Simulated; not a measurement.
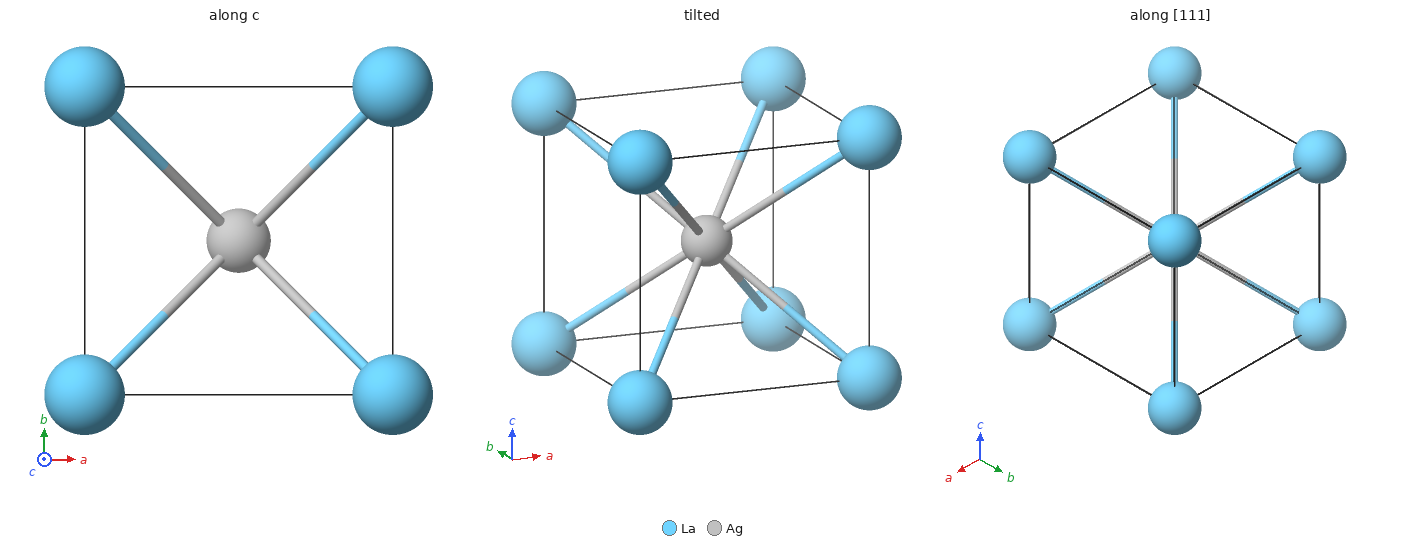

The figure gives a ball-and-stick picture of the atoms, viewed along the c axis, slightly off an axis and along [111]. The outline marks the conventional unit cell.

Lattice: a = 3.76 Å, b = 3.76 Å, c = 3.76 Å, α = 90.00°, β = 90.00°, γ = 90.00°.

Find the formula by counting the atoms in the cell.

Answer. LaAg. The cell holds 1 La, 1 Ag, counting shared atoms by their share.

Structure type?

Answer. Caesium chloride (CsCl, B2) type.

What kind of network do the bonds form?

Answer. The bonds build a three-dimensional framework.

Starting structure: a structure type known for this compound. Earlier steps of the study may have refined or changed the cell and positions. It was the input of a calculation with the program.

The PBEsol single point with spin-orbit coupling behind this (2 atoms in its input) took 13 s of wall time on 4 threads of AMD EPYC 9R45 (Zen 5), with a peak memory of 0.93 GiB. The host was shared, and the program was a development build.
